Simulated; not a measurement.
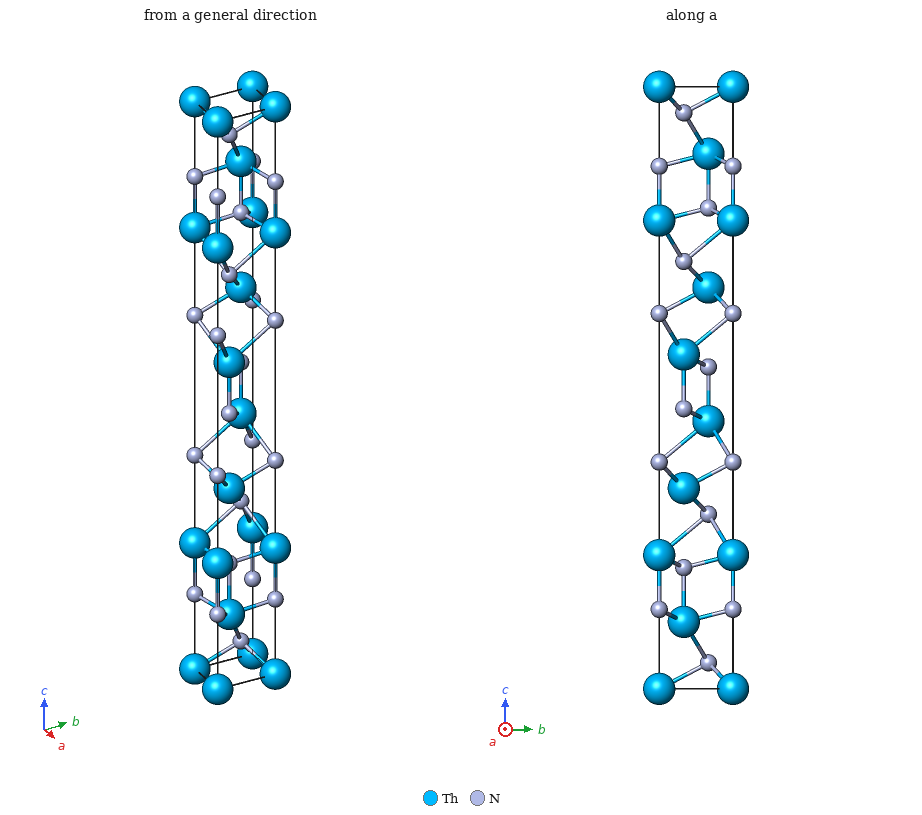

Drawn in the ball-and-stick manner and seen from a general direction and along the a axis. The frame is the conventional unit cell; atoms at its boundary are shown with their periodic copies.

Cell: a = 3.984 Å, b = 3.984 Å, c = 28.164 Å, α = 90.00°, β = 90.00°, γ = 120.00°.

What is the formula unit?

Answer. Th₃N₄. The cell holds 9 Th, 12 N, counting shared atoms by their share.

Identify the Bravais lattice.

Answer. Rhombohedral (trigonal R) lattice; the crystal system is trigonal.

What kind of network do the bonds form?

Answer. The bonds build a three-dimensional framework.

The structure was taken from a structure type known for this compound. Earlier steps of the study may have refined or changed the cell and positions. The program was used for an electronic-structure calculation on it.

At this level of theory the cell isn't at rest (stretched, at -11 GPa and force components up to 0.8 eV/Å), so its distances can differ from those at equilibrium, the more so the softer the solid.

The PBE single point behind this (7 atoms in its input) took 1.8 s of wall time on 8 threads of Arm Neoverse V2, with a peak memory of 0.63 GiB. Command: `dft run input.yaml --threads 8 --pin off --max-ram 12288MiB --backend cpu --events-out ev --progress --plain --runs-dir out`. The host was shared with other jobs. The program was a development build.
